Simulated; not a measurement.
## Field-gradient calculation, with input and output: KBS₄Cl₄O₁₂ (part 2 of 3)

The same run, continued: KBS₄Cl₄O₁₂ (44 atoms in the cell); DFT, PBE, plane waves, PAW, no spin polarisation; cutoff 420 eV, 3×3×2 k-mesh, Fermi–Dirac smearing of 0.02 eV. Some settings of this run were made unusual or wrong on purpose.

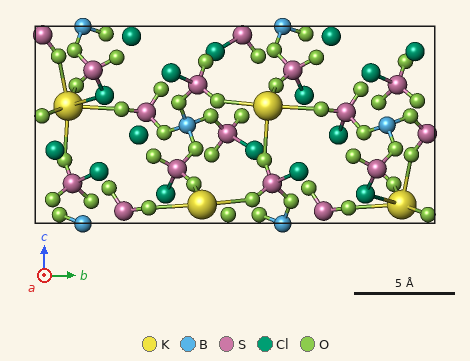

The structure as given in the input (ball-and-stick view of the cell 2 times as large as that of the calculation, set on its symmetry axes, along the a axis).

## Output, continued
```
--- PAW observables at the nuclei: V_zz in 10²¹ V/m², potentials from the cell's mean, atoms counted from 1 ---
  atom   1  K  V_zz =    -1.113644   η = 0.6295   by run symmetry: allowed   C_q = -1.6237 MHz
            electrostatic potential = -2062.568416 V   contact ρ = 34766.204176 e/Å³
  atom   2  K  V_zz =    -1.113644   η = 0.6295   by run symmetry: allowed   C_q = -1.6237 MHz
            electrostatic potential = -2062.568416 V   contact ρ = 34766.204176 e/Å³
  atom   3  B  V_zz =    -0.089677   η = 0.8018   by run symmetry: allowed   C_q = -0.0880 MHz
            electrostatic potential = -315.417933 V   contact ρ = 485.412523 e/Å³
  atom   4  B  V_zz =    -0.089677   η = 0.8018   by run symmetry: allowed   C_q = -0.0880 MHz
            electrostatic potential = -315.417933 V   contact ρ = 485.412523 e/Å³
  atom   5  S  V_zz =    -6.132587   η = 0.2902   by run symmetry: allowed   C_q = +10.2910 MHz
            electrostatic potential = -1621.090863 V   contact ρ = 19757.915904 e/Å³
  atom   6  S  V_zz =    -6.226794   η = 0.4778   by run symmetry: allowed   C_q = +10.4491 MHz
            electrostatic potential = -1621.069481 V   contact ρ = 19757.891051 e/Å³
  atom   7  S  V_zz =    -5.774727   η = 0.5284   by run symmetry: allowed   C_q = +9.6905 MHz
            electrostatic potential = -1620.984254 V   contact ρ = 19757.641993 e/Å³
  atom   8  S  V_zz =    -5.875300   η = 0.2332   by run symmetry: allowed   C_q = +9.8593 MHz
            electrostatic potential = -1620.941717 V   contact ρ = 19757.791197 e/Å³
  atom   9  S  V_zz =    -6.132587   η = 0.2902   by run symmetry: allowed   C_q = +10.2910 MHz
            electrostatic potential = -1621.090863 V   contact ρ = 19757.915904 e/Å³
  atom  10  S  V_zz =    -6.226794   η = 0.4778   by run symmetry: allowed   C_q = +10.4491 MHz
            electrostatic potential = -1621.069481 V   contact ρ = 19757.891051 e/Å³
  atom  11  S  V_zz =    -5.774727   η = 0.5284   by run symmetry: allowed   C_q = +9.6905 MHz
            electrostatic potential = -1620.984254 V   contact ρ = 19757.641993 e/Å³
  atom  12  S  V_zz =    -5.875300   η = 0.2332   by run symmetry: allowed   C_q = +9.8593 MHz
            electrostatic potential = -1620.941717 V   contact ρ = 19757.791197 e/Å³
  atom  13  Cl V_zz =   +37.853934   η = 0.0347   by run symmetry: allowed   C_q = -74.2495 MHz
            electrostatic potential = -1770.701056 V   contact ρ = 24099.647604 e/Å³
  atom  14  Cl V_zz =   +37.419786   η = 0.0527   by run symmetry: allowed   C_q = -73.3979 MHz
            electrostatic potential = -1770.765934 V   contact ρ = 24099.045488 e/Å³
  atom  15  Cl V_zz =   +38.317447   η = 0.0447   by run symmetry: allowed   C_q = -75.1586 MHz
            electrostatic potential = -1770.729665 V   contact ρ = 24099.547033 e/Å³
  atom  16  Cl V_zz =   +38.170440   η = 0.0388   by run symmetry: allowed   C_q = -74.8703 MHz
            electrostatic potential = -1770.587532 V   contact ρ = 24099.784143 e/Å³
  atom  17  Cl V_zz =   +37.853934   η = 0.0347   by run symmetry: allowed   C_q = -74.2495 MHz
            electrostatic potential = -1770.701056 V   contact ρ = 24099.647604 e/Å³
  atom  18  Cl V_zz =   +37.419786   η = 0.0527   by run symmetry: allowed   C_q = -73.3979 MHz
            electrostatic potential = -1770.765934 V   contact ρ = 24099.045488 e/Å³
  atom  19  Cl V_zz =   +38.317447   η = 0.0447   by run symmetry: allowed   C_q = -75.1586 MHz
            electrostatic potential = -1770.729665 V   contact ρ = 24099.547033 e/Å³
  atom  20  Cl V_zz =   +38.170440   η = 0.0388   by run symmetry: allowed   C_q = -74.8703 MHz
            electrostatic potential = -1770.587532 V   contact ρ = 24099.784143 e/Å³
  atom  21  O  V_zz =   +16.034895   η = 0.4801   by run symmetry: allowed   C_q = -9.9179 MHz
            electrostatic potential = -615.430474 V   contact ρ = 2156.637822 e/Å³
  atom  22  O  V_zz =   +12.543941   η = 0.1741   by run symmetry: allowed   C_q = -7.7587 MHz
            electrostatic potential = -616.457361 V   contact ρ = 2159.580304 e/Å³
  atom  23  O  V_zz =   +12.152474   η = 0.2299   by run symmetry: allowed   C_q = -7.5166 MHz
            electrostatic potential = -616.587394 V   contact ρ = 2160.513842 e/Å³
  atom  24  O  V_zz =   +15.783669   η = 0.3416   by run symmetry: allowed   C_q = -9.7625 MHz
            electrostatic potential = -615.314305 V   contact ρ = 2156.778966 e/Å³
  atom  25  O  V_zz =   +12.603065   η = 0.1398   by run symmetry: allowed   C_q = -7.7953 MHz
            electrostatic potential = -616.442504 V   contact ρ = 2159.732876 e/Å³
  atom  26  O  V_zz =   +12.103783   η = 0.1679   by run symmetry: allowed   C_q = -7.4865 MHz
            electrostatic potential = -616.510626 V   contact ρ = 2160.487486 e/Å³
  atom  27  O  V_zz =   +15.739572   η = 0.3723   by run symmetry: allowed   C_q = -9.7353 MHz
            electrostatic potential = -615.310611 V   contact ρ = 2156.871806 e/Å³
  atom  28  O  V_zz =   +12.516732   η = 0.1034   by run symmetry: allowed   C_q = -7.7419 MHz
            electrostatic potential = -616.443167 V   contact ρ = 2159.741896 e/Å³
  atom  29  O  V_zz =   +12.374631   η = 0.1266   by run symmetry: allowed   C_q = -7.6540 MHz
            electrostatic potential = -616.392466 V   contact ρ = 2159.678859 e/Å³
  atom  30  O  V_zz =   +16.091547   η = 0.5059   by run symmetry: allowed   C_q = -9.9530 MHz
            electrostatic potential = -615.353169 V   contact ρ = 2156.722684 e/Å³
  atom  31  O  V_zz =   +12.360106   η = 0.2363   by run symmetry: allowed   C_q = -7.6450 MHz
            electrostatic potential = -616.387832 V   contact ρ = 2159.733748 e/Å³
  atom  32  O  V_zz =   +12.400562   η = 0.1759   by run symmetry: allowed   C_q = -7.6700 MHz
            electrostatic potential = -616.401163 V   contact ρ = 2159.881391 e/Å³
  atom  33  O  V_zz =   +16.034895   η = 0.4801   by run symmetry: allowed   C_q = -9.9179 MHz
            electrostatic potential = -615.430474 V   contact ρ = 2156.637822 e/Å³
  atom  34  O  V_zz =   +12.543941   η = 0.1741   by run symmetry: allowed   C_q = -7.7587 MHz
            electrostatic potential = -616.457361 V   contact ρ = 2159.580304 e/Å³
  atom  35  O  V_zz =   +12.152474   η = 0.2299   by run symmetry: allowed   C_q = -7.5166 MHz
            electrostatic potential = -616.587394 V   contact ρ = 2160.513842 e/Å³
  atom  36  O  V_zz =   +15.783669   η = 0.3416   by run symmetry: allowed   C_q = -9.7625 MHz
            electrostatic potential = -615.314305 V   contact ρ = 2156.778966 e/Å³
  atom  37  O  V_zz =   +12.603065   η = 0.1398   by run symmetry: allowed   C_q = -7.7953 MHz
            electrostatic potential = -616.442504 V   contact ρ = 2159.732876 e/Å³
  atom  38  O  V_zz =   +12.103783   η = 0.1679   by run symmetry: allowed   C_q = -7.4865 MHz
            electrostatic potential = -616.510626 V   contact ρ = 2160.487486 e/Å³
  atom  39  O  V_zz =   +15.739572   η = 0.3723   by run symmetry: allowed   C_q = -9.7353 MHz
            electrostatic potential = -615.310611 V   contact ρ = 2156.871806 e/Å³
  atom  40  O  V_zz =   +12.516732   η = 0.1034   by run symmetry: allowed   C_q = -7.7419 MHz
            electrostatic potential = -616.443167 V   contact ρ = 2159.741896 e/Å³
  atom  41  O  V_zz =   +12.374631   η = 0.1266   by run symmetry: allowed   C_q = -7.6540 MHz
            electrostatic potential = -616.392466 V   contact ρ = 2159.678859 e/Å³
  atom  42  O  V_zz =   +16.091547   η = 0.5059   by run symmetry: allowed   C_q = -9.9530 MHz
            electrostatic potential = -615.353169 V   contact ρ = 2156.722684 e/Å³
  atom  43  O  V_zz =   +12.360106   η = 0.2363   by run symmetry: allowed   C_q = -7.6450 MHz
            electrostatic potential = -616.387832 V   contact ρ = 2159.733748 e/Å³
  atom  44  O  V_zz =   +12.400562   η = 0.1759   by run symmetry: allowed   C_q = -7.6700 MHz
            electrostatic potential = -616.401163 V   contact ρ = 2159.881391 e/Å³
--- Band table (eV; the first three rows and the last of 8) ---
  k-point 0: bands = ["-26.1821", "-26.1819", "-22.2578", "-22.2457", "-21.9806", "-21.9760", "-21.9409", "-21.9399", "-21.8798", "-21.8764", "-19.5335", "-19.5212", "-18.7182", "-18.7155", "-18.6859", "-18.6816", "-18.5994", "-18.5903", "-18.5222", "-18.5108", "-18.5074", "-18.5034", "-18.4592", "-18.4585", "-18.3987", "-18.3974", "-14.1918", "-14.1817", "-14.0457", "-13.9960", "-13.9952", "-13.9723", "-13.8863", "-13.8754", "-10.5595", "-10.4861", "-9.8296", "-9.8287", "-9.8084", "-9.7859",
      "-9.7490", "-9.7361", "-9.1875", "-9.1711", "-9.1385", "-9.1227", "-8.8240", "-8.8174", "-7.0187", "-6.7915", "-6.5834", "-6.5679", "-6.5132", "-6.5018", "-6.1237", "-6.0962", "-5.6592", "-5.6100", "-5.4545", "-5.4478", "-5.4218", "-5.3460", "-5.2510", "-5.2111", "-4.9830", "-4.9735", "-4.7646", "-4.7637", "-4.6916", "-4.6827", "-4.6214", "-4.5533", "-3.7212", "-3.5922", "-3.2191", "-3.1720", "-3.1203", "-3.1122", "-3.0647", "-3.0319",
      "-2.5278", "-2.4876", "-2.4512", "-2.3107", "-2.0645", "-2.0569", "-1.9963", "-1.9889", "-1.9459", "-1.9018", "-1.8681", "-1.8519", "-1.8167", "-1.8058", "-1.7349", "-1.7158", "-1.6763", "-1.6407", "-1.5793", "-1.5434", "-1.5182", "-1.4881", "-1.4454", "-1.3538", "-1.3486", "-1.3315", "-1.3052", "-1.2853", "-1.2694", "-1.1359", "-1.1317", "-1.0438", "-0.5644", "-0.5495", "-0.5280", "-0.4127", "-0.4014", "-0.3798", "-0.3100", "-0.2878",
      "-0.2161", "-0.1811", "-0.1648", "-0.1525", "-0.1190", "-0.1049", "-0.0517", "-0.0472", "-0.0237", "0.0039", "0.0598", "0.0761", "0.0905", "0.1164", "0.1389", "0.2385", "4.8157", "5.1046", "5.1190", "5.2219", "5.2938", "5.3347", "5.3712", "5.4656", "6.9363", "7.7003", "7.7121", "7.7567", "7.7893", "7.8877", "7.9750", "7.9780", "8.0883", "8.1170", "8.2072", "8.2943", "8.3409", "8.3866", "8.4824", "8.5474",
      "8.5901", "8.5911", "8.6802", "8.7428", "9.0336", "9.0391", "9.1464", "9.1961", "9.2779", "9.6187", "9.7157", "9.8853", "9.9387", "10.0109", "10.0665", "10.1975", "10.3746", "10.3965", "10.5795", "10.6726"]
  k-point 1: bands = ["-26.1820", "-26.1820", "-22.2522", "-22.2522", "-21.9777", "-21.9777", "-21.9401", "-21.9401", "-21.8783", "-21.8783", "-19.5279", "-19.5279", "-18.7163", "-18.7163", "-18.6841", "-18.6841", "-18.5948", "-18.5948", "-18.5160", "-18.5160", "-18.5057", "-18.5057", "-18.4588", "-18.4588", "-18.3980", "-18.3980", "-14.1858", "-14.1858", "-14.0219", "-14.0219", "-13.9828", "-13.9828", "-13.8824", "-13.8824", "-10.5342", "-10.5342", "-9.8274", "-9.8274", "-9.7738", "-9.7738",
      "-9.7240", "-9.7240", "-9.2195", "-9.2195", "-9.1169", "-9.1169", "-8.8336", "-8.8336", "-6.9056", "-6.9056", "-6.5542", "-6.5542", "-6.5213", "-6.5213", "-6.1024", "-6.1024", "-5.6520", "-5.6520", "-5.4285", "-5.4285", "-5.3990", "-5.3990", "-5.2340", "-5.2340", "-4.9635", "-4.9635", "-4.7931", "-4.7931", "-4.6731", "-4.6731", "-4.5902", "-4.5902", "-3.6425", "-3.6425", "-3.1928", "-3.1928", "-3.1201", "-3.1201", "-3.0543", "-3.0543",
      "-2.5083", "-2.5083", "-2.3841", "-2.3841", "-2.0370", "-2.0370", "-1.9835", "-1.9835", "-1.9412", "-1.9412", "-1.8667", "-1.8667", "-1.7885", "-1.7885", "-1.7678", "-1.7678", "-1.6516", "-1.6516", "-1.5617", "-1.5617", "-1.4710", "-1.4710", "-1.4054", "-1.4054", "-1.3293", "-1.3293", "-1.2656", "-1.2656", "-1.2110", "-1.2110", "-1.1339", "-1.1339", "-0.5518", "-0.5518", "-0.4656", "-0.4656", "-0.3920", "-0.3920", "-0.3189", "-0.3189",
      "-0.2105", "-0.2105", "-0.1627", "-0.1627", "-0.0867", "-0.0867", "-0.0562", "-0.0562", "-0.0026", "-0.0026", "0.0727", "0.0727", "0.0979", "0.0979", "0.1785", "0.1785", "5.0049", "5.0049", "5.1236", "5.1236", "5.3160", "5.3160", "5.4412", "5.4412", "7.3272", "7.3272", "7.7474", "7.7474", "7.8034", "7.8034", "7.9967", "7.9967", "8.0974", "8.0974", "8.2360", "8.2360", "8.3253", "8.3253", "8.4886", "8.4886",
      "8.6294", "8.6294", "8.8146", "8.8146", "9.0336", "9.0336", "9.1017", "9.1017", "9.3010", "9.3010", "9.7619", "9.7619", "9.9065", "9.9065", "10.2141", "10.2141", "10.5079", "10.5079", "10.5901", "10.5901"]
  k-point 2: bands = ["-26.1821", "-26.1819", "-22.2536", "-22.2485", "-21.9817", "-21.9764", "-21.9424", "-21.9378", "-21.8797", "-21.8775", "-19.5285", "-19.5248", "-18.7179", "-18.7174", "-18.6851", "-18.6827", "-18.5965", "-18.5928", "-18.5207", "-18.5113", "-18.5085", "-18.5030", "-18.4589", "-18.4586", "-18.3982", "-18.3976", "-14.1878", "-14.1817", "-14.0386", "-14.0178", "-13.9910", "-13.9759", "-13.8781", "-13.8747", "-10.5408", "-10.4975", "-9.8347", "-9.8163", "-9.7900", "-9.7580",
      "-9.7454", "-9.7325", "-9.2180", "-9.1762", "-9.1452", "-9.1387", "-8.8821", "-8.8395", "-6.9122", "-6.7840", "-6.5586", "-6.5245", "-6.5001", "-6.4778", "-6.1509", "-6.1420", "-5.6326", "-5.6028", "-5.4648", "-5.4561", "-5.4254", "-5.3582", "-5.2621", "-5.2475", "-5.0080", "-4.9639", "-4.8152", "-4.7782", "-4.6902", "-4.6654", "-4.6188", "-4.5838", "-3.6373", "-3.5775", "-3.2392", "-3.1967", "-3.1464", "-3.1282", "-3.0815", "-3.0501",
      "-2.4862", "-2.4688", "-2.3672", "-2.3401", "-2.0784", "-2.0482", "-1.9968", "-1.9729", "-1.9166", "-1.8956", "-1.8621", "-1.8532", "-1.8261", "-1.7892", "-1.7742", "-1.7440", "-1.7094", "-1.6469", "-1.5921", "-1.5352", "-1.4927", "-1.4603", "-1.4261", "-1.3859", "-1.3587", "-1.3046", "-1.2974", "-1.2426", "-1.2047", "-1.1811", "-1.1566", "-1.1325", "-0.5640", "-0.5472", "-0.4774", "-0.4533", "-0.4101", "-0.3957", "-0.3513", "-0.3404",
      "-0.2223", "-0.1717", "-0.1339", "-0.1220", "-0.1090", "-0.0922", "-0.0600", "-0.0260", "-0.0098", "0.0099", "0.0597", "0.0796", "0.0980", "0.1157", "0.1400", "0.2125", "4.9793", "5.0473", "5.1113", "5.1818", "5.2677", "5.3078", "5.3486", "5.5654", "7.2210", "7.6623", "7.7375", "7.7716", "7.7951", "7.8950", "7.9333", "7.9632", "8.0417", "8.0687", "8.1379", "8.2151", "8.2547", "8.3442", "8.4079", "8.5029",
      "8.5900", "8.6151", "8.7324", "8.8516", "8.8543", "9.0060", "9.0951", "9.1721", "9.3032", "9.4845", "9.6696", "9.8078", "9.9205", "9.9642", "10.0791", "10.1662", "10.2300", "10.3639", "10.5549", "10.6333"]
  k-point 7: bands = ["-26.1820", "-26.1820", "-22.2525", "-22.2525", "-21.9779", "-21.9779", "-21.9402", "-21.9402", "-21.8777", "-21.8777", "-19.5286", "-19.5286", "-18.7166", "-18.7166", "-18.6837", "-18.6837", "-18.5952", "-18.5952", "-18.5156", "-18.5156", "-18.5054", "-18.5054", "-18.4587", "-18.4587", "-18.3979", "-18.3979", "-14.1855", "-14.1855", "-14.0192", "-14.0192", "-13.9869", "-13.9869", "-13.8815", "-13.8815", "-10.5491", "-10.5491", "-9.7965", "-9.7965", "-9.7636", "-9.7636",
      "-9.7200", "-9.7200", "-9.2235", "-9.2235", "-9.1418", "-9.1418", "-8.8412", "-8.8412", "-6.8828", "-6.8828", "-6.5979", "-6.5979", "-6.4894", "-6.4894", "-6.1035", "-6.1035", "-5.6588", "-5.6588", "-5.4363", "-5.4363", "-5.3926", "-5.3926", "-5.2356", "-5.2356", "-4.9490", "-4.9490", "-4.7935", "-4.7935", "-4.7027", "-4.7027", "-4.5775", "-4.5775", "-3.6265", "-3.6265", "-3.1940", "-3.1940", "-3.1156", "-3.1156", "-3.0557", "-3.0557",
      "-2.4863", "-2.4863", "-2.3969", "-2.3969", "-2.0994", "-2.0994", "-1.9657", "-1.9657", "-1.9281", "-1.9281", "-1.8575", "-1.8575", "-1.7933", "-1.7933", "-1.7362", "-1.7362", "-1.6439", "-1.6439", "-1.5767", "-1.5767", "-1.5115", "-1.5115", "-1.3908", "-1.3908", "-1.3175", "-1.3175", "-1.2757", "-1.2757", "-1.2032", "-1.2032", "-1.1254", "-1.1254", "-0.5490", "-0.5490", "-0.4677", "-0.4677", "-0.4026", "-0.4026", "-0.3083", "-0.3083",
      "-0.2202", "-0.2202", "-0.1591", "-0.1591", "-0.0975", "-0.0975", "-0.0665", "-0.0665", "-0.0038", "-0.0038", "0.0843", "0.0843", "0.1102", "0.1102", "0.1694", "0.1694", "4.9946", "4.9946", "5.1306", "5.1306", "5.3467", "5.3467", "5.4264", "5.4264", "7.4623", "7.4623", "7.7290", "7.7290", "7.7919", "7.7919", "7.8909", "7.8909", "8.0546", "8.0546", "8.2023", "8.2023", "8.4105", "8.4105", "8.4777", "8.4777",
      "8.6727", "8.6727", "8.7983", "8.7983", "8.9825", "8.9825", "9.1380", "9.1380", "9.2456", "9.2456", "9.5750", "9.5750", "10.0410", "10.0410", "10.2570", "10.2570", "10.4612", "10.4612", "10.6839", "10.6839"]
--- Löwdin populations: 44 sites ---
  site symbol       q [e]
     0      K      8.2046
     1      K      8.2046
     2      B      2.3803
     3      B      2.3803
     4      S      3.7270
     5      S      3.7189
     6      S      3.7153
     7      S      3.7234
     8      S      3.7270
     9      S      3.7189
    10      S      3.7153
    11      S      3.7234
    12     Cl      7.1153
    13     Cl      7.1475
    14     Cl      7.1099
    15     Cl      7.1002
    16     Cl      7.1153
    17     Cl      7.1475
    18     Cl      7.1099
    19     Cl      7.1002
    20      O      6.5454
    21      O      6.7098
    22      O      6.6715
    23      O      6.5374
    24      O      6.6916
    25      O      6.6745
    26      O      6.5419
    27      O      6.6909
    28      O      6.7027
    29      O      6.5478
    30      O      6.6993
    31      O      6.6941
    32      O      6.5454
    33      O      6.7098
    34      O      6.6715
    35      O      6.5374
    36      O      6.6916
    37      O      6.6745
    38      O      6.5419
    39      O      6.6909
    40      O      6.7027
    41      O      6.5478
    42      O      6.6993
    43      O      6.6941
  spilling = 0.017287 (of n_electrons = 272.000000)
```

## File populations.tsv
```
# site	symbol	l	j	q
# orbitals = lowdin
# n_electrons = 272.000000
# spilling = 0.017287
0	K	0_3S	-	1.998095
0	K	0_4S	-	0.214719
0	K	1_3P	-	5.991765
1	K	0_3S	-	1.998095
1	K	0_4S	-	0.214719
1	K	1_3P	-	5.991765
2	B	0_2S	-	0.595358
2	B	1_2P	-	1.784906
3	B	0_2S	-	0.595358
3	B	1_2P	-	1.784906
4	S	0_3S	-	1.078775
4	S	1_3P	-	2.648250
5	S	0_3S	-	1.077346
5	S	1_3P	-	2.641513
6	S	0_3S	-	1.075572
6	S	1_3P	-	2.639689
7	S	0_3S	-	1.076642
7	S	1_3P	-	2.646716
8	S	0_3S	-	1.078775
8	S	1_3P	-	2.648250
9	S	0_3S	-	1.077346
9	S	1_3P	-	2.641513
10	S	0_3S	-	1.075572
10	S	1_3P	-	2.639689
11	S	0_3S	-	1.076642
11	S	1_3P	-	2.646716
12	Cl	0_3S	-	1.930728
12	Cl	1_3P	-	5.184541
13	Cl	0_3S	-	1.928876
13	Cl	1_3P	-	5.218584
14	Cl	0_3S	-	1.928832
14	Cl	1_3P	-	5.181047
15	Cl	0_3S	-	1.928111
15	Cl	1_3P	-	5.172111
16	Cl	0_3S	-	1.930728
16	Cl	1_3P	-	5.184541
17	Cl	0_3S	-	1.928876
17	Cl	1_3P	-	5.218584
18	Cl	0_3S	-	1.928832
```

Timing: of two timed runs behind this (inputs of 44 atoms), the shorter needed 2.6 min of wall time and the longer 11 min, on 4 threads of Intel Xeon 6975P-C (Granite Rapids). Launch command: `dft run input.yaml --threads 4 --pin off --max-ram 8192MiB --backend cpu --events-out ev --progress --plain --runs-dir out`. The hosts were shared, so the times are rough. The program was a development build.
